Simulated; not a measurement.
Band-structure calculation of KMgF3

System: KMgF3 (5 atoms in the cell).
Method: DFT, r2SCAN, plane waves, PAW, no spin polarisation.

The structure was built on a prototype by a generator; it need not be a known phase. The geometry comes from this level: r2SCAN.

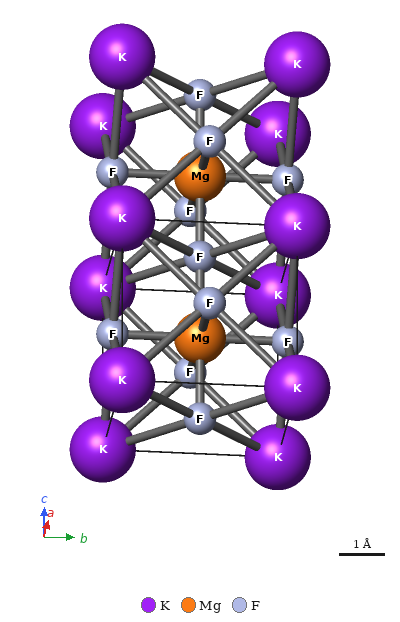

*The input geometry (ball-and-stick view of the cell of the calculation, repeated 1 × 1 × 2, seen at an oblique angle).*

Input file:
```yaml
crystal:
  lattice:
    - [3.9802385496, 0.0, 0.0]
    - [0.0, 3.9802385496, 0.0]
    - [0.0, 0.0, 3.9802385496]
  atoms:
    - { symbol: K, position: [0.0, 0.0, 0.0] }
    - { symbol: Mg, position: [0.5, 0.5, 0.5] }
    - { symbol: F, position: [0.5, 0.5, 0.0] }
    - { symbol: F, position: [0.5, 0.0, 0.5] }
    - { symbol: F, position: [0.0, 0.5, 0.5] }
kpoints:
  mp_grid: { grid: [6, 6, 6] }
  band_path:
    path: [[0.0, 0.0, 0.0], [0.0, 0.5, 0.0], [0.5, 0.5, 0.0], [0.5, 0.5, 0.5]]
    npoints: 1
hamiltonian:
  xc: r2scan
scf:
  occupations: { method: fixed }
  n_extra_bands: 5
output:
  forces: true
  stress: true
  eigenvalues: true
  write_density: true
  write_potential: true
  elf: true
  volumetric_format: npy
```

Run as:
```bash
dft run input.yaml --threads 4 --pin off --max-ram 7372MiB --backend cpu --events-out ev --progress --plain --runs-dir out
```

What the program printed:
```
scf.n_extra_bands = 5 over 20 filled bands (N_el = 40.0): the run solves 25 bands
Engine: dft, aarch64-unknown-linux-gnu
Pseudopotentials: kind: paw
Pseudopotential: K, paw, valence charge 9, recommended cutoff 500 eV (meta_gga), K.paw
Pseudopotential: Mg, paw, valence charge 10, recommended cutoff 500 eV (meta_gga), Mg.paw
Pseudopotential: F, paw, valence charge 7, recommended cutoff 500 eV (meta_gga), F.paw
Functional definition: r2SCAN
  parameter k0 = 0.174
  parameter k1 = 0.065
  parameter a1 = 4.9479
  exchange = r2scan_x(k0 = k0, k1 = k1, a1 = a1)
  correlation = r2scan_c
Crystal: 5 atoms, lattice volume = 63.056 Å³
Basis set: ecut = 500 eV, 1575 PW (Γ), exchange–correlation on 120×120×120 points (64 copies of the dense FFT grid, shifted against one another)
Bands: 25, of which v1, the nominal top of the filled ones, is band 20 counted from 1 (19 counted from 0)
Symmetry: 48 space group operations
Space group: Pm-3m (ITA 221), of the structure as read, at distance tolerance 4.0e-5 Å
k-points: 20 of 216
Non-local potential: K, projectors of the file, l = 0: 3, l = 1: 2, l = 2: 2
Non-local potential: Mg, projectors of the file, l = 0: 3, l = 1: 2, l = 2: 1
Non-local potential: F, projectors of the file, l = 0: 2, l = 1: 2, l = 2: 1
PAW form: soft (Blöchl's): semilocal exchange-correlation on the pseudo side does not see the compensation charge
PAW frozen core: K, regenerated for the run's functional (the file was generated under x = pbe(κ = 0.804, μ = 0.2195149727645171), c = pbe(β = 0.06672455060314922))
PAW frozen core: Mg, regenerated for the run's functional (the file was generated under x = pbe(κ = 0.804, μ = 0.2195149727645171), c = pbe(β = 0.06672455060314922))
PAW frozen core: F, regenerated for the run's functional (the file was generated under x = pbe(κ = 0.804, μ = 0.2195149727645171), c = pbe(β = 0.06672455060314922))
PAW one-centre angular grid: K, 302 points (default); XC on 160 Gauss nodes
PAW one-centre angular grid: Mg, 302 points (default); XC on 224 Gauss nodes
PAW one-centre angular grid: F, 302 points (default); XC on 160 Gauss nodes
Initial density: superposition of atomic densities (neutral atoms: chi_scale 0, normalization atom), corrected by the library's trained network
Initial wavefunctions: pseudopotential atomic-orbital guess
Functional: x = r2scan, c = r2scan; τ floored in thin density (d = 2e-4 eV/Å³)
SCF iter   1: F=—  HF=-5907.239350 eV  |F-HF|=—  |Δ(HF+E_count)|=         —  Δρ=8.03e-3  dr2=3.02e-2  dr2_τ=9.91e-2  ethr=1.77e-3  ⟨swp⟩=4.4  Hψ=2139  notcnv=0  defer=34
preconditioner: auto → Resta (q_TF=auto, 2.529 Å⁻¹)  ε∞=2.6  [insulator: Δε(μ)=8.489 eV  Ē_g=20.651 eV  n_scr=18 (ndim 8)  ℏωp=26.5 eV  f_vac=0.037  ε∞_Penn≈2.6]
SCF iter   2: F=—  HF=-5907.339735 eV  |F-HF|=—  |Δ(HF+E_count)|=   1.00e-1  Δρ=3.67e-3  dr2=4.21e-3  dr2_τ=6.78e-4  ethr=7.55e-5  ⟨swp⟩=3.0  Hψ=1145  notcnv=0  defer=51
SCF iter   3: F=—  HF=-5907.339209 eV  |F-HF|=—  |Δ(HF+E_count)|=   5.26e-4  Δρ=1.13e-3  dr2=5.29e-4  dr2_τ=6.81e-5  ethr=1.05e-5  ⟨swp⟩=2.7  Hψ=776  notcnv=0  defer=54
SCF iter   4: F=—  HF=-5907.339086 eV  |F-HF|=—  |Δ(HF+E_count)|=   1.23e-4  Δρ=2.84e-4  dr2=2.19e-5  dr2_τ=4.41e-6  ethr=1.32e-6  ⟨swp⟩=2.2  Hψ=734  notcnv=0  defer=54
SCF iter   5: F=—  HF=-5907.339086 eV  |F-HF|=—  |Δ(HF+E_count)|=   3.01e-7  Δρ=4.68e-5  dr2=9.30e-7  dr2_τ=2.78e-7  ethr=5.47e-8  ⟨swp⟩=2.0  Hψ=754  notcnv=0  defer=26
SCF iter   6: F=-5907.339086 eV  HF=-5907.339086 eV  |F-HF|=6.49e-8  |Δ(HF+E_count)|=   4.21e-7  Δρ=1.20e-5  dr2=4.56e-8  dr2_τ=1.51e-8  ethr=2.50e-10  ⟨swp⟩=13.5  Hψ=4392  notcnv=0
SCF 1 converged in 6 iterations: F = -5907.339086 eV  dr2 = 4.56e-8
  greatest PAW one-centre occupation: 1.000 electrons in one spin orbital (limit 2), on the Mg atom at site 1 (counted from 0), in its partial waves of l = 0
```

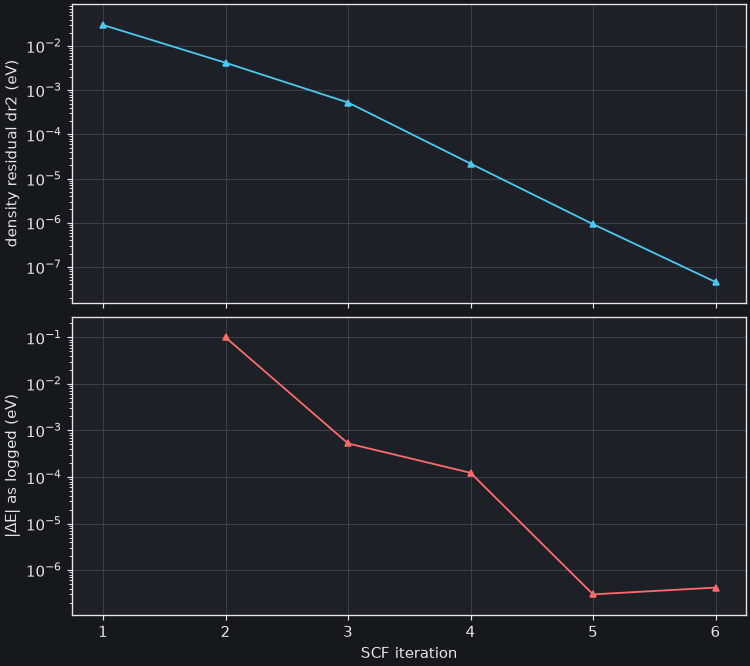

*Convergence of the self-consistent field: density residual dr2 and size of the energy change against the SCF iteration.*

The residual falls at every step.

```
NSCF: frozen V_eff on 4 k-points
SCF converged after 6 iterations
Free energy (F): -5907.339086 eV
Harris-Foulkes:  -5907.339086 eV  (|F-HF|=6.49e-8)
Internal energy: -5907.339086 eV  (E = F + TS)
E sigma→0 (E₀):  -5907.339086 eV
Fermi energy:    2.268939 eV
--- Per-component energies (eV) ---
  E_band       = -541.650513
  E_kinetic    = 960.718442
  E_local      = -3732.864495  (includes V_loc(G=0)·N_el)
  E_nonlocal   = 326.227771
  E_hartree    = 1360.660704
  E_xc         = -402.706657
  E_vxc        = -579.978525  (∫ρ·V_xc dr)
  E_paw        = -1693.552840  (= ΣΔE_a)
  E_vpaw       = -276.857546  (= ΣTr[D̂ρ^β])
  E_aug_tail   = 0.003341  (compensation charges beyond the density's cutoff)
  E_vtau       = 39.773200  (kinetic-family band-sum trace: ∫τ·v_τ [+ j·A + Jᵃ·Aᵃ] dr)
  E_ewald      = -2725.508784
  E_core_change = -0.316568  (= ΣΔE_core)
  E_smearing   = -0.000000  (= −TS)
  E_closure    = -0.000000  (closes the sum)
  Σ components = -5907.339086   (vs F -5907.339086, Δ=0.00e0)
--- Forces (eV/Å), atoms counted from 1 ---
  atom   1  K     -0.00000000    -0.00000000    -0.00000000
  atom   2  Mg     0.00000000    -0.00000000     0.00000000
  atom   3  F      0.00000000    -0.00000000     0.00000000
  atom   4  F      0.00000000    -0.00000000     0.00000000
  atom   5  F      0.00000000    -0.00000000     0.00000000
  max |Σ_I F_I| component: 2.02e-28 eV/Å
--- Stress (GPa, compression-positive) ---
        0.038038       0.000000       0.000000
       -0.000000       0.038038       0.000000
        0.000000       0.000000       0.038038
  P = ⅓ Tr σ = 0.0380 GPa (0.380 kbar)
--- Band table (eV; the first three rows and the last of 20) ---
  k-point 0: bands = ["-70.8880", "-36.0067", "-36.0067", "-36.0067", "-24.2396", "-18.9758", "-18.3421", "-18.3421", "-6.9669", "-6.9669", "-6.9669", "-0.1299", "-0.1299", "-0.1299", "1.6306", "1.6306", "1.6306", "1.9546", "1.9546", "1.9546", "10.5715", "13.1331", "13.1331", "15.4420", "15.4420"]
  k-point 1: bands = ["-70.8880", "-36.0088", "-36.0066", "-36.0066", "-24.2321", "-18.9450", "-18.3736", "-18.3402", "-6.9632", "-6.9528", "-6.9528", "-0.1058", "-0.0978", "-0.0978", "1.5693", "1.5763", "1.5763", "1.7047", "1.9004", "1.9004", "11.0548", "13.3806", "13.4391", "15.5665", "15.5870"]
  k-point 2: bands = ["-70.8879", "-36.0129", "-36.0065", "-36.0065", "-24.2168", "-18.8728", "-18.4470", "-18.3363", "-6.9560", "-6.9244", "-6.9244", "-0.0281", "-0.0281", "0.0027", "1.1746", "1.4506", "1.4626", "1.4626", "1.7936", "1.7936", "12.2397", "13.9049", "13.9947", "15.8532", "15.8826"]
  k-point 19: bands = ["-70.8878", "-36.0146", "-36.0146", "-36.0146", "-24.1749", "-18.4962", "-18.4962", "-18.4962", "-7.1557", "-7.1557", "-7.1557", "-1.5727", "0.5970", "0.5970", "0.5970", "1.1603", "1.1603", "2.2689", "2.2689", "2.2689", "13.6846", "13.6846", "13.6846", "17.2006", "17.2006"]
```

File bands.tsv:
```
# k_distance	band_0	band_1	band_2	band_3	band_4	band_5	band_6	band_7	band_8	band_9	band_10	band_11	band_12	band_13	band_14	band_15	band_16	band_17	band_18	band_19	band_20	band_21	band_22	band_23	band_24
# fermi_ev = 2.268939
# lock_threshold_ev = 1e-6
# [0, 0, 0] at k_distance = 0.000000
# [0, 0.5, 0] at k_distance = 0.789298
# [0.5, 0.5, 0] at k_distance = 1.578595
# [0.5, 0.5, 0.5] at k_distance = 2.367893
# levels_relative_to = fermi_ev
# free_energy_ev = -5907.339086
# largest_residual_norms_ev = 3.191e-4 3.869e-4 6.193e-4 5.139e-4 5.060e-4 4.558e-4 5.451e-4 6.309e-4 1.504e-4 2.276e-4 2.740e-4 6.600e-4 1.194e-3 9.310e-4 1.137e-3 9.766e-4 1.099e-3 1.501e-3 4.775e-4 4.346e-4 1.049e-3 1.147e-3 1.106e-3 1.849e-3 3.218e-3
0.000000	-73.156914	-38.275627	-38.275627	-38.275627	-26.508556	-21.244769	-20.611061	-20.611061	-9.235813	-9.235813	-9.235813	-2.398875	-2.398875	-2.398875	-0.638311	-0.638311	-0.638311	-0.314313	-0.314313	-0.314313	8.302543	10.864200	10.864200	13.173031	13.173031
0.789298	-73.156884	-38.283941	-38.275439	-38.275439	-26.478157	-21.095945	-20.762389	-20.603218	-9.221350	-9.178924	-9.178924	-2.259020	-2.259020	-2.137378	-1.421807	-0.875979	-0.865787	-0.865787	-0.528439	-0.528439	11.043858	11.543591	11.916493	13.753838	13.764838
1.578595	-73.156835	-38.283713	-38.283713	-38.275247	-26.457440	-20.840193	-20.783134	-20.783134	-9.312345	-9.312345	-9.130595	-3.053467	-2.140793	-1.847247	-1.117559	-1.043050	-1.043050	-0.891711	-0.891711	-0.019911	11.916883	12.565509	13.707795	13.707795	13.773057
2.367893	-73.156767	-38.283498	-38.283498	-38.283498	-26.443837	-20.765112	-20.765112	-20.765112	-9.424637	-9.424637	-9.424637	-3.841627	-1.671925	-1.671925	-1.671925	-1.108633	-1.108633	0.000000	0.000000	0.000000	11.415690	11.415690	11.415690	14.931684	14.931684
```

File rho_z.tsv:
```
# z_ang	rho[e/angstrom^3]
# format = dft-planar-average/11
# lattice	3.980238550	0.000000000	0.000000000
# lattice	0.000000000	3.980238550	0.000000000
# lattice	0.000000000	0.000000000	3.980238550
# sites	5
# site	19	0.000000000	0.000000000	0.000000000
# site	12	1.990119275	1.990119275	1.990119275
# site	9	1.990119275	1.990119275	0.000000000
# site	9	1.990119275	0.000000000	1.990119275
# site	9	0.000000000	1.990119275	1.990119275
0.000000	1.010273e0
0.132675	9.483893e-1
0.265349	7.872785e-1
0.398024	5.853182e-1
0.530698	4.007963e-1
0.663373	2.636397e-1
0.796048	1.753063e-1
0.928722	1.297020e-1
1.061397	1.212517e-1
1.194072	1.504345e-1
1.326746	2.320550e-1
1.459421	4.161806e-1
1.592095	7.741882e-1
1.724770	1.285215e0
1.857445	1.761653e0
1.990119	1.957574e0
2.122794	1.761653e0
2.255469	1.285215e0
2.388143	7.741882e-1
2.520818	4.161806e-1
2.653492	2.320550e-1
2.786167	1.504345e-1
2.918842	1.212517e-1
3.051516	1.297020e-1
3.184191	1.753063e-1
3.316865	2.636397e-1
3.449540	4.007963e-1
3.582215	5.853182e-1
3.714889	7.872785e-1
3.847564	9.483893e-1
```

File v_z.tsv:
```
# z_ang	v_es[eV]	v_tot[eV]
# format = dft-planar-average/11
# xc	r2scan
# density_cutoff_ev	2000
# datasets	K=:simpson_from_first_knot:soft:shift=0	Mg=:simpson_from_first_knot:soft:shift=0	F=:simpson_from_first_knot:soft:shift=0
# lattice	3.980238550	0.000000000	0.000000000
# lattice	0.000000000	3.980238550	0.000000000
# lattice	0.000000000	0.000000000	3.980238550
# sites	5
# site	19	0.000000000	0.000000000	0.000000000
# site	12	1.990119275	1.990119275	1.990119275
# site	9	1.990119275	1.990119275	0.000000000
# site	9	1.990119275	0.000000000	1.990119275
# site	9	0.000000000	1.990119275	1.990119275
0.000000	-8.080135e-1	-1.308776e1
0.132675	-4.628265e-1	-1.260471e1
0.265349	5.670129e-1	-1.110334e1
0.398024	2.193716e0	-8.651613e0
0.530698	4.145787e0	-5.680709e0
0.663373	6.018252e0	-2.743749e0
0.796048	7.144942e0	-5.936055e-1
0.928722	7.643438e0	6.411300e-1
1.061397	7.707478e0	7.056991e-1
1.194072	7.462039e0	-1.689986e-1
1.326746	6.374073e0	-2.255649e0
1.459421	3.832686e0	-6.097410e0
1.592095	7.768757e-1	-1.048677e1
1.724770	-2.040271e0	-1.436916e1
1.857445	-3.970284e0	-1.685944e1
1.990119	-4.635838e0	-1.767186e1
2.122794	-3.970284e0	-1.685944e1
2.255469	-2.040271e0	-1.436916e1
2.388143	7.768757e-1	-1.048677e1
2.520818	3.832686e0	-6.097410e0
2.653492	6.374073e0	-2.255649e0
2.786167	7.462039e0	-1.689986e-1
2.918842	7.707478e0	7.056991e-1
3.051516	7.643438e0	6.411300e-1
3.184191	7.144942e0	-5.936055e-1
3.316865	6.018252e0	-2.743749e0
3.449540	4.145787e0	-5.680709e0
3.582215	2.193716e0	-8.651613e0
3.714889	5.670129e-1	-1.110334e1
3.847564	-4.628265e-1	-1.260471e1
```

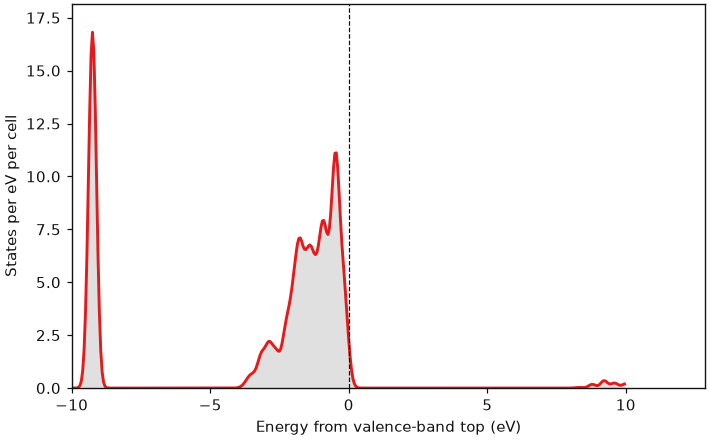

*Density of states (the curve is built from the levels of the k mesh with Gaussians 0.3 eV wide, which also blur the band edges), with energies from the valence-band top.*

There is a gap of 8.30 eV on the k-point mesh. Small ripples come from the finite k-point mesh.

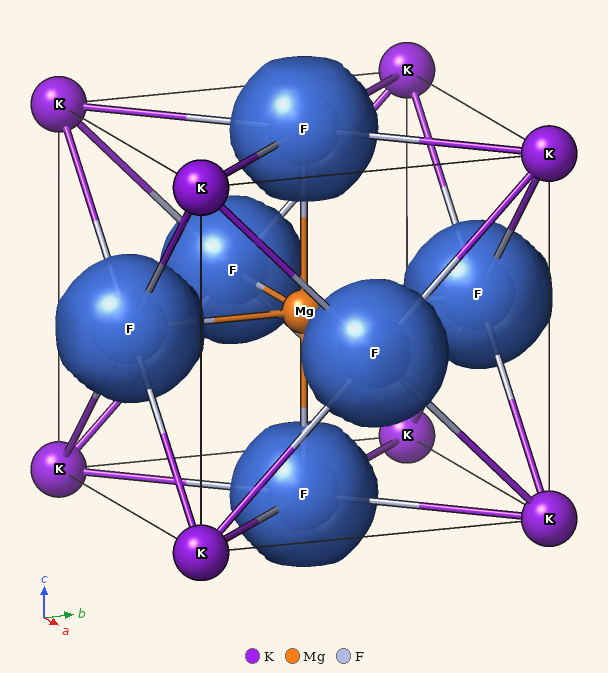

*Isosurface of the electron localisation function at 0.75 (blue), seen slightly off an axis. Only the valence region is drawn (cores and ρ < 0.01 e/Å³ removed). Sticks mark near contacts. The outline is the cell set on symmetry axes.*

Values along the shortest contacts: Mg–F (1.99 Å): the ELF is about 0.25 at the midpoint (ionic bonding with no shared pair). K–F (2.81 Å): the ELF is about 0 at the midpoint, as expected for two separate closed shells. In a PAW calculation such maps are meaningful between the atoms, not at the nuclei.

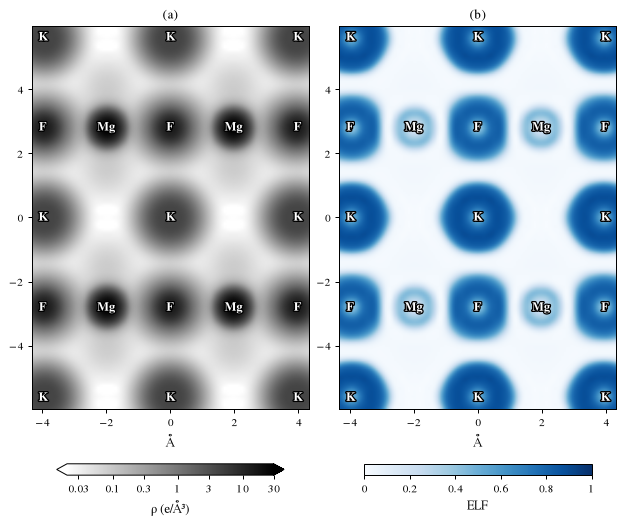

*(a) valence electron density; (b) ELF on the (101) plane of the conventional cell.*

Atoms in the plane: K, Mg and F. K–F (2.81 Å): the density is about 0.08 e/Å³ at the midpoint; the ELF is about 0 at the midpoint (a closed-shell, largely ionic contact). Away from the nuclei the density in this plane falls to 0.01 e/Å³ at its lowest. The strong features right at K lie inside the PAW spheres (semicore, d or f shells) and say nothing about bonding.

Results in brief:

```json
{"quantity": "outcome", "value": "converged"}
{"quantity": "space group (tolerance 0.01 Å)", "value": "Pm-3m (221)"}
{"quantity": "electrons treated", "value": "40"}
{"quantity": "free energy", "value": "−5907.3391 eV"}
{"quantity": "Fermi energy", "value": "2.269 eV"}
{"quantity": "gap on the k-point mesh", "value": "8.30 eV"}
{"quantity": "pressure", "value": "0.04 GPa"}
{"quantity": "largest force (length of the vector)", "value": "under 0.001 eV/Å"}
{"quantity": "hardware", "value": "4 threads of Arm Neoverse V2, 24 GiB of memory available, shared host"}
{"quantity": "wall time", "value": "1.5 s (CPU time 5.2 s)"}
{"quantity": "peak memory", "value": "0.45 GiB"}
```
